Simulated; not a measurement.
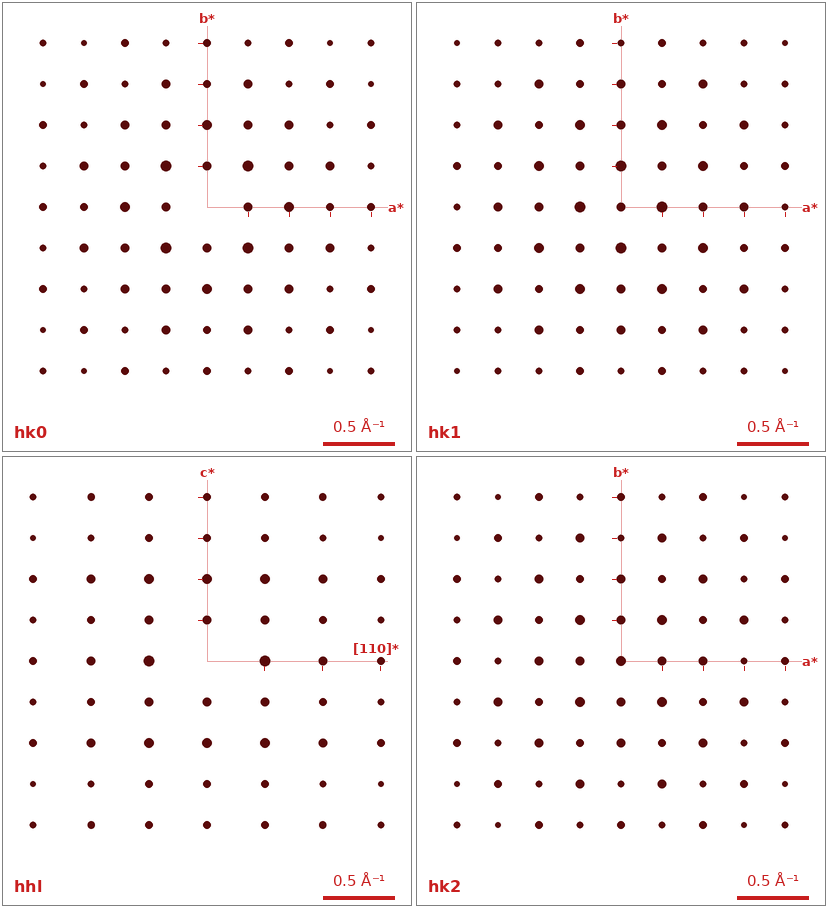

Four undistorted layers of reciprocal space, calculated for a single crystal (X-rays, kinematic |F|², B = 0.5 Å²). Tick marks count the reciprocal lattice steps of the conventional cell along each axis.

The compound is GdP. Structure: the input geometry of an electronic-structure calculation (not necessarily at equilibrium); the starting structure was generated, so it need not be a known form of this composition.

What cell do the layers give?

Answer. a* = 0.290, b* = 0.290, c* = 0.290 Å⁻¹; the cell is cubic with a = 3.45 Å.

Which reflection conditions do the layers show?

Answer. Reflections are present only under these conditions. hkl: no condition; hk0: no condition; hhl: no condition; h00: no condition. The lattice is primitive (P).

Which space groups fit?

Answer. The intensities have Laue symmetry m-3m (the hk0 layer shows 4mm, hk1 shows 4mm). With these conditions the candidates are P432 (No. 207), P-43m (No. 215), Pm-3m (No. 221). Diffraction geometry alone does not choose among them; the structure has Pm-3m.

The PBEsol single point behind this (2 atoms in its input) took 5.1 s (wall time) on 4 threads (processor not recorded). The program was a development build.
